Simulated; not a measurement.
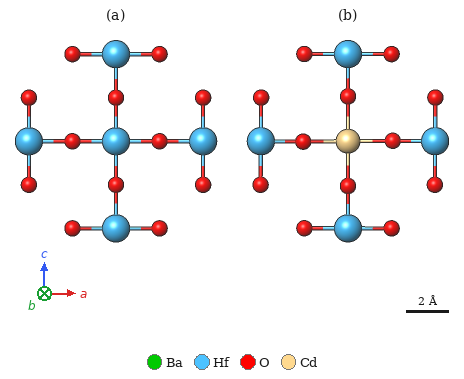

Left: perfect BaHfO$_{3}$. Right: the same region with one point defect, after relaxing the atoms in a supercell of 40 sites. A ball-and-stick model of the atoms within 5.4 Å of one point, in a slice 3.4 Å thick across the line of sight, seen along the b axis.

The calculation used DFT, PBEsol, PAW, plane waves. Set-up: plane-wave cutoff 420 eV; k-point mesh 1 × 1 × 1; mesh shifted by (0.25, 0.25, 0.25); collinear spin. Fermi-Dirac smearing of 0.01 eV. The axes drawn are those of the host's conventional cell.

Q: Which defect is it?

A: A hafnium atom is replaced by cadmium.

The charge state of the cell is 0.

Q: How does the lattice respond?

A: In the host the Hf atom has 6 O at 2.08 Å; the Cd atom ends with 6 O at 2.14 Å. Of the host's atoms, an oxygen atom moves furthest from its site, by 0.08 Å. The cell's net moment is 2.00 μB.

Limits of the set-up: the periodic images lie only 8.3 Å apart, so the values are limited by the cell's size.

Time and hardware: the PBEsol relaxation behind this (40 atoms in its input) needed 5.4 s (wall time) on one NVIDIA GB200 GPU, with 8 threads of Arm Neoverse V2. The machine was shared, and the program was a development build.
